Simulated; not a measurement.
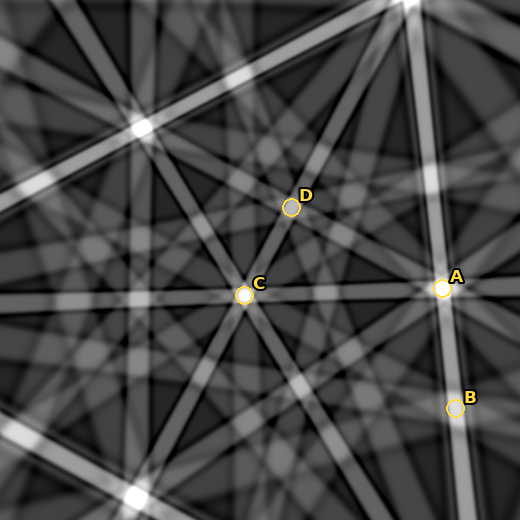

Simulated Kikuchi (electron backscatter) pattern at 20 kV: kinematic bands of width 2θ(Bragg) in gnomonic projection, seen from the camera side; the frame spans ±42° from its centre. Crystal: Ge, space group Pm-3m (No. 221), a = 2.647 Å. Structure: the geometry relaxed with DFT, LDA (PW92), plane waves (420 eV) with PAW, scalar-relativistic; the starting structure was generated, so it need not be a known form of this composition.

```
Ge
1.0
     2.64664    0.00000    0.00000
     0.00000    2.64664    0.00000
     0.00000    0.00000    2.64664
Ge
1
Direct
  0.00000 0.00000 0.00000
```

Pole A is [011] and pole B is [021].

> Index the poles C and D.

C is [111], 35.3° from A and 39.2° from B. D is [112], 30.0° from A and 43.1° from B.

> Which band joins A and B, and how wide is it?

It comes from the planes common to both zones. The strongest order is 1 0 0 with d = 2.647 Å, so the band is 2θ = 1.9° wide (λ = 0.0859 Å). Other orders of the same planes (2 0 0) lie on the same centre line with other widths.

Run time: the run behind this needed 2.5 s of wall time on 2 threads of Arm Neoverse V1. The command was `dft run input.yaml --threads 2 --pin off --max-ram 5120MiB --backend cpu --events-out ev --progress --plain --runs-dir out`. The host was shared, so the time is rough. The program was a development build.
